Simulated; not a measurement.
System: InGaP2 (ordered alloy on zincblende lattice), space group R3m (No. 160), 4 atoms in the primitive cell, relaxed with r2SCAN; a = 4.015 Å, c = 19.755 Å (hexagonal axes). Starting point: HSE06, built-in PAW set, no spin polarisation, no spin-orbit coupling, 4×4×4 k mesh, 420 eV cutoff, fixed occupations. Many-body step: G0W0 with empty bands 345, screening cutoff 140 eV and frequency treatment contour deformation.

In HSE06 the smallest gap over these k points is 1.52 eV, with direct gaps of 1.52 eV at Γ, 2.46 eV at Z and 3.14 eV at F.

### What does G0W0 give?

Over the k points that were corrected, the smallest gap goes from 1.52 eV in HSE06 (direct at Γ) to 1.74 eV in G0W0 (direct at Γ), a change of +0.22 eV (+15 %). Counted from the valence top, the lowest empty level moves by +0.22 eV at Γ, +0.23 eV at Z and +0.15 eV at F; over the 6 points that were corrected the shifts run from +0.13 to +0.23 eV: a spread of 0.10 eV on a mean of 0.19 eV, so one scissor shift describes this level only roughly. Only two empty levels a point were corrected, so a higher one could drop under them. The quasiparticle weight (renormalisation factor) lies between 0.77 and 0.80 for the top filled and first empty levels.

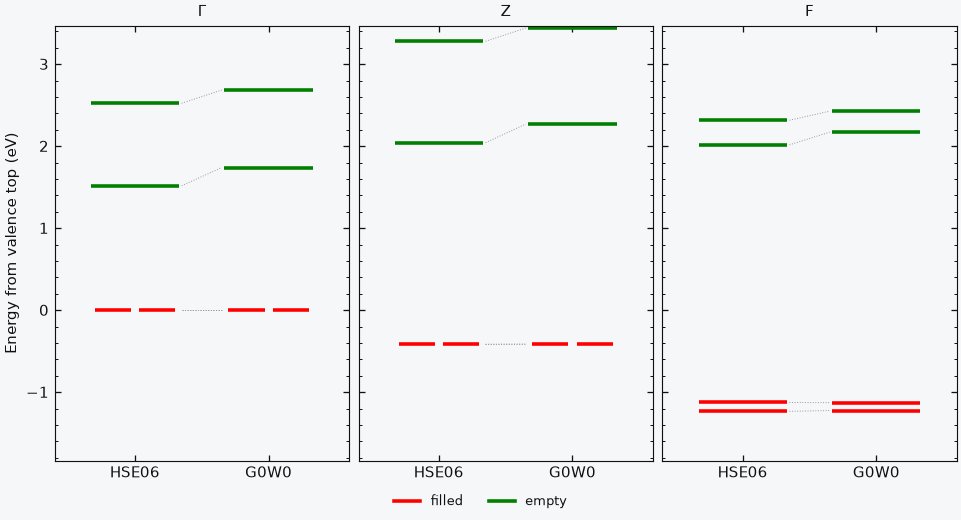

Levels at Γ, Z and F in HSE06 and in G0W0, each set counted from its own valence top. In reduced coordinates of the cell that was run, Z is (0.5, 0.5, 0.5) and F is (0.5, 0.5, 0).

```csv
k point,HSE06 direct gap (eV),G0W0 direct gap (eV)
Γ,1.52,1.74
Z,2.46,2.68
F,3.14,3.30
```

The k mesh is coarse (spacing up to 0.46 Å⁻¹), so the values aren't converged, least of all with exact exchange. The filled d shell of Ga and In makes GW gaps converge slowly, so they lie under their value at the basis limit. Spin-orbit coupling is left out, which matters for In. The PAW data sets were made with another functional. The cell was built by a generator and needn't be a form met in nature. Bands, cutoffs and mesh are finite, so these values aren't at the basis limit.

Timing: the run behind this (4 atoms in its input) took 13 min of wall time on 2 threads of Arm Neoverse V1, with a peak memory of 1.7 GiB. Launch command: `dft run input.yaml --threads 2 --pin off --max-ram 3686MiB --backend cpu --events-out ev --progress --plain --runs-dir out`. The host was shared, so the time is rough. The program was a development build.
